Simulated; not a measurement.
# Run report: HfSi2, geometry relaxation (part 2 of 2)

Continued. System: HfSi2 (6 atoms in the cell). Method: DFT PBEsol, scalar-relativistic, plane waves, PAW, no spin polarisation; cutoff 420 eV, 10×10×10 k-mesh, Gaussian smearing of 0.1 eV. The structure was built on a prototype by a generator; it need not be a known phase.

Geometry of the input (Å; fractional positions):
```
1.8331  -7.1535  0.0000
1.8331  7.1535  0.0000
0.0000  0.0000  3.6305
Hf 0.6042  0.3958  0.2500
Hf 0.3958  0.6042  0.7500
Si 0.9444  0.0556  0.2500
Si 0.0556  0.9444  0.7500
Si 0.2501  0.7499  0.2500
Si 0.7499  0.2501  0.7500
```

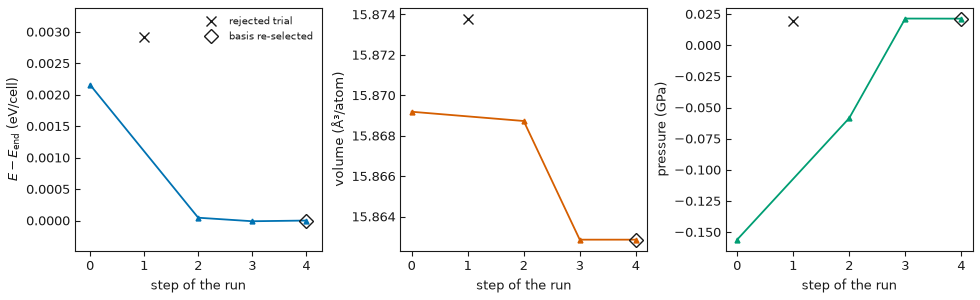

Figure 1. Progress of the relaxation, step by step (the first geometry is step 0 here and step 1 in the log). Over 3 geometry steps the energy falls by 2.2 meV per cell of the calculation. Largest force component: 0.086 eV/Å at the start, 0.0018 eV/Å at the end. The pressure goes from −0.16 to 0.02 GPa. The line search rejected the trial step at point 1 (counted from 0) and went back. The largest moves relative to the cell, 0.008 Å, are those of Hf1 and Hf2. By element the largest moves are Hf 0.008 Å, Si 0.006 Å. Among the contacts that change: Hf1–Si5 2.778 → 2.768 Å. The space group stays Cmcm (No. 63). A last SCF at the same geometry on a re-selected plane-wave basis shifts the energy by +0.0 meV per cell of the calculation. (Atoms are counted from 1 in the order of the input.)

```
basis re-selected at this cell: Δ(F+E_penalty+E_count) = +1.062e-5 eV, ΔP = -0.000 GPa vs the last step (what re-selecting the basis moved, of the pressure what is left beyond the Pulay correction that the steps carried, after the strain that the cell walked since its last selection, with what the two solves' SCF thresholds leave and, on support functions, any second-order correction that the steps lacked; it is no measure of the basis error at this ecutwfc). This SCF's stress stands 3.93e-2 GPa from its target on what of the cell is left free (relax.cell.stress_tol is 5.00e-2 GPa) and its largest allowed force component is 1.79e-3 eV/Å (relax.f_tol is 5.00e-3 eV/Å): within both
SCF converged after 4 iterations
Free energy (F): -33686.007405 eV
Harris-Foulkes:  -33686.007405 eV  (|F-HF|=0.00e0)
Internal energy: -33686.000843 eV  (E = F + TS)
E sigma→0 (E₀):  -33686.004124 eV
Entropy (-TS):   -0.006562 eV (-1.094 meV/atom)
Fermi energy:    15.939095 eV
--- Per-component energies (eV) ---
  E_band       = 15.540830
  E_kinetic    = 1021.955212
  E_local      = -13011.907196  (includes V_loc(G=0)·N_el)
  E_nonlocal   = -2374.576940
  E_hartree    = 6138.837577
  E_xc         = -821.191798
  E_vxc        = -728.872172  (∫ρ·V_xc dr)
  E_paw        = -15609.365402  (= ΣΔE_a)
  E_vpaw       = 2831.266414  (= ΣTr[D̂ρ^β])
  E_aug_tail   = 0.000022  (compensation charges beyond the density's cutoff)
  E_ewald      = -9032.380744
  E_core_change = 2.628426  (= ΣΔE_core)
  E_smearing   = -0.006562  (= −TS)
  E_closure    = 0.000000  (closes the sum)
  Σ components = -33686.007405   (vs F -33686.007405, Δ=0.00e0)
--- Forces (eV/Å), atoms counted from 1 ---
  atom   1  Hf     0.00000000     0.00158645    -0.00000000
  atom   2  Hf    -0.00000000    -0.00158645     0.00000000
  atom   3  Si     0.00000000     0.00178719    -0.00000000
  atom   4  Si    -0.00000000    -0.00178719     0.00000000
  atom   5  Si    -0.00000000     0.00178103     0.00000000
  atom   6  Si     0.00000000    -0.00178103    -0.00000000
  max |Σ_I F_I| component: 3.12e-17 eV/Å
--- Stress (GPa, compression-positive) ---
       -0.007095      -0.000000       0.000000
       -0.000000       0.031820       0.000000
        0.000000       0.000000       0.039261
  P = ⅓ Tr σ = 0.0213 GPa (0.213 kbar)
--- Band table (eV; the first three rows and the last of 186) ---
  k-point 0: bands = ["-45.9189", "-45.9134", "-14.7695", "-14.6710", "-14.6514", "-14.6329", "-14.6262", "-14.5961", "3.0209", "4.0528", "4.0629", "4.0654", "4.0678", "4.0699", "4.0714", "4.0724", "4.0762", "4.0783", "4.0809", "4.0834", "4.0837", "4.0907", "4.0968", "5.1729", "7.2291", "12.0426", "12.7117", "12.7973", "12.9352", "13.2777", "13.3674", "13.3879", "13.4073", "15.9780", "17.0944", "17.2025", "17.6445", "17.7896", "17.9733", "18.4428", "18.4509"]
  k-point 1: bands = ["-45.9185", "-45.9132", "-14.7657", "-14.6693", "-14.6528", "-14.6506", "-14.6208", "-14.6093", "3.1468", "4.0542", "4.0622", "4.0659", "4.0684", "4.0702", "4.0711", "4.0721", "4.0773", "4.0783", "4.0797", "4.0837", "4.0852", "4.0902", "4.0953", "5.2609", "7.3704", "11.2537", "11.9042", "12.8745", "13.0009", "13.3083", "13.4042", "13.5241", "14.0229", "16.4184", "16.5426", "17.0014", "17.1631", "17.6360", "18.0452", "18.6268", "19.0669"]
  k-point 2: bands = ["-45.9172", "-45.9128", "-14.7568", "-14.6896", "-14.6646", "-14.6487", "-14.6418", "-14.6224", "3.5155", "4.0593", "4.0599", "4.0660", "4.0682", "4.0705", "4.0713", "4.0728", "4.0775", "4.0801", "4.0806", "4.0843", "4.0881", "4.0892", "4.0935", "5.5246", "7.7717", "9.9278", "10.6527", "12.9394", "13.1728", "13.3802", "13.3809", "13.7136", "14.7592", "15.7243", "16.2661", "16.7004", "17.2316", "17.3668", "18.7020", "18.8052", "19.2593"]
  k-point 185: bands = ["-45.9128", "-45.9128", "-14.7785", "-14.7785", "-14.6565", "-14.6565", "-14.6480", "-14.6480", "4.0501", "4.0501", "4.0633", "4.0633", "4.0720", "4.0720", "4.0740", "4.0740", "4.0846", "4.0846", "4.0879", "4.0879", "4.0897", "4.0897", "6.2954", "6.2954", "6.7218", "6.7218", "11.7361", "11.7361", "12.6240", "12.6240", "13.5481", "13.5481", "14.9434", "14.9434", "16.0351", "16.0351", "18.4325", "18.4325", "19.1408", "19.1408", "19.2656"]
--- Relaxed structure (4 steps of the walk, 3 accepted, 1 SCFs on fresh bases) ---
  F+E_penalty+E_count = -33686.00740514 eV   max|allowed force component| = 1.787e-3 eV/Å   (the final SCF, on the basis selected at the relaxed cell)
  cell:  # Å, volume = 95.1771 Å³
    - [1.8251369469849283, -7.171681049266015, -4.0544721492853866e-35]
    - [1.8251369469849283, 7.171681049266015, -1.913992736196313e-34]
    - [-4.593668808634584e-34, -3.828067603622973e-35, 3.6356850702115957]
  atoms:
    - { symbol: Hf, position: [0.6046970431618726, 0.3953029568381275, 0.25] }
    - { symbol: Hf, position: [0.3953029568381275, 0.6046970431618726, 0.75] }
    - { symbol: Si, position: [0.9448208868922747, 0.055179113107725275, 0.25] }
    - { symbol: Si, position: [0.055179113107725275, 0.9448208868922747, 0.75] }
    - { symbol: Si, position: [0.2497892571943826, 0.7502107428056176, 0.25] }
    - { symbol: Si, position: [0.7502107428056176, 0.2497892571943826, 0.75] }
```

## Trajectory as extended XYZ (Å, eV, eV/Å), 5 frames, from step=1 to step=5
```
6
Lattice="1.8331 -7.1535 0.0000 1.8331 7.1535 0.0000 0.0000 0.0000 3.6305" Properties=species:S:1:pos:R:3:forces:R:3 step=1 energy=-33686.00525 pressure_GPa=-0.16
Hf    1.8331   -1.4904    0.9076    0.0000  -0.0862   0.0000
Hf    1.8331    1.4904    2.7229    0.0000   0.0862   0.0000
Si    1.8331   -6.3582    0.9076    0.0000  -0.0196   0.0000
Si    1.8331    6.3582    2.7229    0.0000   0.0196   0.0000
Si    1.8331    3.5760    0.9076    0.0000   0.0550   0.0000
Si    1.8331   -3.5760    2.7229    0.0000  -0.0550   0.0000
6
Lattice="1.8178 -7.1854 0.0000 1.8178 7.1854 0.0000 0.0000 0.0000 3.6459" Properties=species:S:1:pos:R:3:forces:R:3 step=2 energy=-33686.00449 pressure_GPa=0.02 accepted=F
Hf    1.8178   -1.5157    0.9115    0.0000   0.1620   0.0000
Hf    1.8178    1.5157    2.7345    0.0000  -0.1620   0.0000
Si    1.8178   -6.3933    0.9115    0.0000  -0.0297   0.0000
Si    1.8178    6.3933    2.7345    0.0000   0.0297   0.0000
Si    1.8178    3.5958    0.9115    0.0000  -0.0222   0.0000
Si    1.8178   -3.5958    2.7345    0.0000   0.0222   0.0000
6
Lattice="1.8256 -7.1698 0.0000 1.8256 7.1698 0.0000 0.0000 0.0000 3.6370" Properties=species:S:1:pos:R:3:forces:R:3 step=3 energy=-33686.00736 pressure_GPa=-0.06
Hf    1.8256   -1.5009    0.9092    0.0000  -0.0002   0.0000
Hf    1.8256    1.5009    2.7277    0.0000   0.0002   0.0000
Si    1.8256   -6.3766    0.9092    0.0000  -0.0171   0.0000
Si    1.8256    6.3766    2.7277    0.0000   0.0171   0.0000
Si    1.8256    3.5872    0.9092    0.0000   0.0082   0.0000
Si    1.8256   -3.5872    2.7277    0.0000  -0.0082   0.0000
6
Lattice="1.8251 -7.1717 0.0000 1.8251 7.1717 0.0000 0.0000 0.0000 3.6357" Properties=species:S:1:pos:R:3:forces:R:3 step=4 energy=-33686.00742 pressure_GPa=0.02
Hf    1.8251   -1.5017    0.9089    0.0000   0.0016   0.0000
Hf    1.8251    1.5017    2.7268    0.0000  -0.0016   0.0000
Si    1.8251   -6.3802    0.9089    0.0000   0.0018   0.0000
Si    1.8251    6.3802    2.7268    0.0000  -0.0018   0.0000
Si    1.8251    3.5889    0.9089    0.0000   0.0018   0.0000
Si    1.8251   -3.5889    2.7268    0.0000  -0.0018   0.0000
6
Lattice="1.8251 -7.1717 0.0000 1.8251 7.1717 0.0000 0.0000 0.0000 3.6357" Properties=species:S:1:pos:R:3:forces:R:3 step=5 energy=-33686.00740 pressure_GPa=0.02
Hf    1.8251   -1.5017    0.9089    0.0000   0.0016   0.0000
Hf    1.8251    1.5017    2.7268    0.0000  -0.0016   0.0000
Si    1.8251   -6.3802    0.9089    0.0000   0.0018   0.0000
Si    1.8251    6.3802    2.7268    0.0000  -0.0018   0.0000
Si    1.8251    3.5889    0.9089    0.0000   0.0018   0.0000
Si    1.8251   -3.5889    2.7268    0.0000  -0.0018   0.0000
```

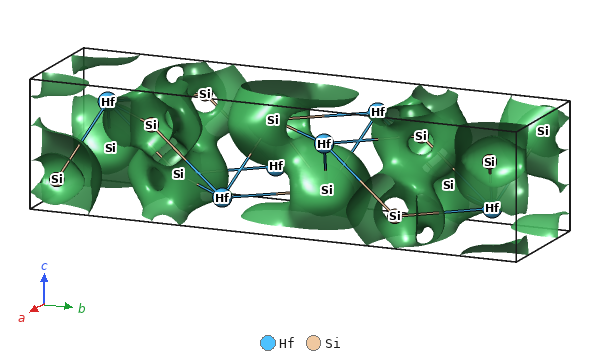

Figure 2. Isosurface of the ELF at 0.6 (green), seen slightly off an axis. Core shells and regions of very low density are left out. Sticks mark near contacts. The outline is the cell set on symmetry axes. The ELF exceeds this value in channels that run through the cell in one direction and sheets that run through the cell in two directions, counted in one cell of 12 atoms. Along the contacts the grid gives the following. Si–Si (2.41 Å): the ELF peaks at about 0.70 between the atoms. Hf–Si (2.67 Å): the ELF is about 0.35 at the midpoint; a polar contact without a shared pair, in a metal. The plotted fields are those of the smooth pseudo-waves, so they aren't physical inside the PAW spheres.

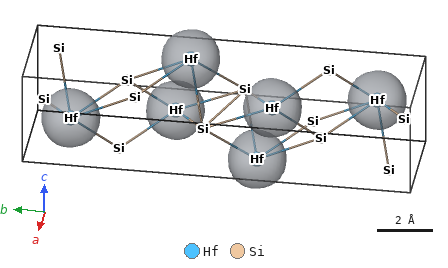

Figure 3. Isosurface of the valence electron density at 0.5 e/Å³ (grey), seen at an oblique angle. Sticks mark near contacts. The outline is the cell set on symmetry axes. At this value the density breaks into separate islands; it holds about 65 % of the electrons treated as valence (semicore included). It is pinched off along the Si–Si (2.41 Å), Hf–Si (2.67 Å), Hf–Si (2.77 Å) and Hf–Si (2.93 Å) contacts. On the grid the lowest density along these lines, outside the cores, is 0.43 e/Å³ (Si–Si, 2.41 Å), 0.34 e/Å³ (Hf–Si, 2.67 Å), 0.3 e/Å³ (Hf–Si, 2.77 Å) and 0.23 e/Å³ (Hf–Si, 2.93 Å).

Run time: a run of the PBEsol cell relaxation behind this (6 atoms in its input) took 47 s of wall time on 4 threads of Intel Xeon at 2.8 GHz (Skylake/Cascade Lake), with a peak memory of 0.89 GiB. Launch command: `dft run input.yaml --threads 4 --pin off --max-ram 10240MiB --backend cpu --events-out ev --progress --plain --runs-dir out`. The host was shared, so the time is rough. The program was a development build.
